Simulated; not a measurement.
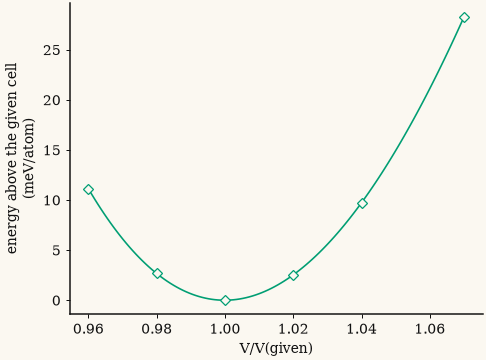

The plot gives the computed energy above the given cell against V/V(given) for Gd₂SO₂, space group P-3m1 (No. 164) (cell built by us, not taken from a database).

The given structure:
```
Gd O S
1.0
     3.85378    0.00000    0.00000
    -1.92689    3.33747    0.00000
     0.00000    0.00000    6.67011
Gd O S
2 2 1
Cartesian
  0.0000 2.2250 1.8787
  1.9269 1.1125 4.7914
  0.0000 2.2250 4.1938
  1.9269 1.1125 2.4763
  0.0000 0.0000 0.0000
```

Method: plane-wave density functional theory, PAW datasets, Gaussian smearing 0.05 eV: equation of state, the given cell scaled in volume with shape and atoms relaxed at each volume (as far as symmetry leaves them free); third-order Birch-Murnaghan fit. Level: r2SCAN, collinear spin. The state reached is ferromagnetic.

PAW set soft_2; wave cutoff 500 eV; k mesh 8×8×4; symmetry use detected.

V(given) is 17.16 Å³/atom.

This calculation gives: equilibrium volume 17.16 Å³/atom and bulk modulus 121 GPa.

Now the level changes from r2SCAN to PBE, Hubbard U_eff: Gd 6 eV, each curve being scaled from that level's own relaxed cell. The second calculation uses wave cutoff 420.0 eV and k mesh 6×6×4. What happens?

The equilibrium volume rises from 17.16 to 17.48 Å³/atom (+1.9 %) and the bulk modulus falls from 121 to 112 GPa (−7.4 %).

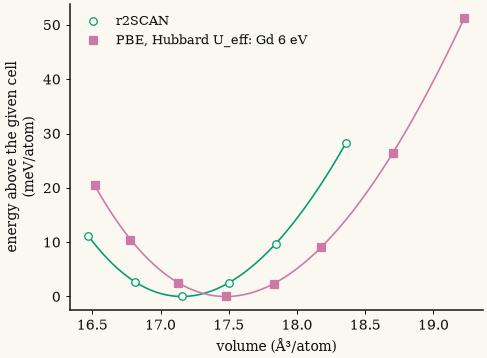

The two results together.

For r2SCAN, limits of the calculation: another magnetic order tried lies slightly lower; not tested for a lower state.

For PBE, Hubbard U_eff: Gd 6 eV, limits of the calculation: another magnetic order tried lies slightly lower; not tested for a lower state; state of the open shells carried from another run.

V0 and the bulk modulus come from third-order Birch–Murnaghan fits.

Timing: 14 of the runs behind this (inputs of 5 atoms) took 13 to 89 s of wall time each (median 22 s), on 4 threads of Arm Neoverse V1 or Arm Neoverse V2. Of these: PBE+U fixed-volume relaxation (7 runs), 13 to 21 s each; r2SCAN fixed-volume relaxation (5 runs), 73 to 89 s each. Launch command: `dft run input.yaml --threads 4 --pin off --max-ram 8192MiB --backend cpu --events-out ev --progress --plain --runs-dir out`. This isn't a like-for-like benchmark. The hosts were shared, so the times are rough. The program was a development build.
